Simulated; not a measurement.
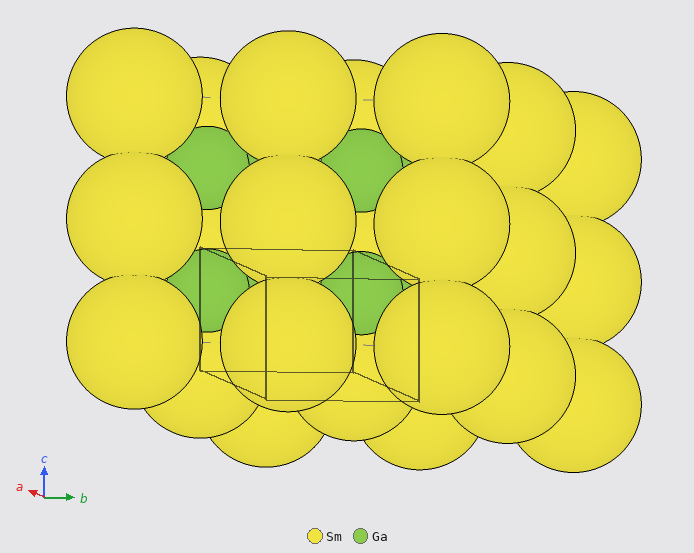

Shown here is a space-filling view of the crystal, taken from a general direction. A 2×2×2 array of cells is drawn; the conventional unit cell has the solid edges. Cell: a = 4.467 Å, b = 4.467 Å, c = 3.629 Å, α = 90.00°, β = 90.00°, γ = 120.00°.

What can be read from this drawing?

- Formula: SmGa2.
- The atoms follow space group P6/mmm (No. 191); the Bravais lattice is primitive hexagonal.
- The structure is of the kind named AlB₂ type.
- The cell holds 3 atoms (1 Sm, 2 Ga), Z = 1.
- About every Sm there are twelve Ga at about 3.2 Å. The neighbours of Ga are six Sm and three Ga (about 3.2 Å to Sm, 2.6 Å to Ga).

The structure was taken from a structure type known for this compound. Earlier steps of the study may have refined or changed the cell and positions. A calculation with the program used it as input.

Run time: the run behind this (3 atoms in its input, 2 SCF iterations) needed 31 s (wall time) on 4 threads (processor not recorded). The program was a development build.
